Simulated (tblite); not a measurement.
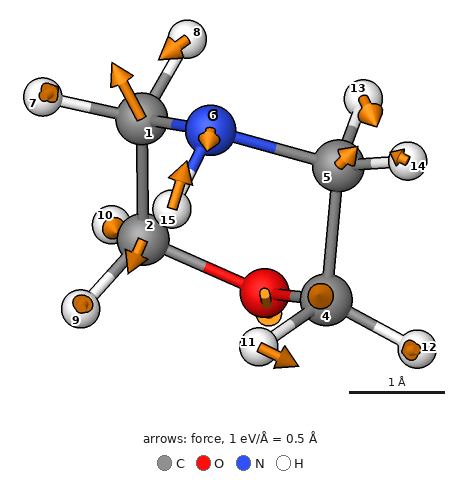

Starting geometry of C4H9NO with the computed forces as orange arrows. A ball-and-stick model, seen at a tilt.

All numbers below come from GFN2-xTB geometry optimisation, gas phase (tblite 0.8.0). 

**Is this structure relaxed? If not, where do the atoms go?**

It isn't relaxed: the largest force vector, on the O atom, is 2.39 eV/Å. The final displacements follow the starting forces only in part (cosine between the two patterns 0.33). The largest moves after the best rigid fit, 0.39 Å, are those of H atoms. Largest moves by element: H 0.39 Å, N 0.13 Å, C 0.12 Å, O 0.11 Å. Near-neighbour distances that change, for instance: C–O 1.365 → 1.412 Å, H–N 1.050 → 1.018 Å, C–H 1.120 → 1.094 Å, C–C 1.509 → 1.534 Å. Bond angles that change, for instance: O–C–H 113.5° → 106.1°, C–C–N 105.0° → 111.8°, C–C–H 104.0° → 109.5°. Among other motions, torsion angles change about C–C by about 25°, C–N by about 20°. Over 50 geometry steps the energy falls by 12.4 kcal/mol.

Time and hardware: the GFN2-xTB geometry optimisation behind this (15 atoms in its input) took 0.14 s of wall time on one thread of AMD EPYC 9R45, with a peak memory of 0.18 GiB. The host was shared with other jobs, which can slow a run.
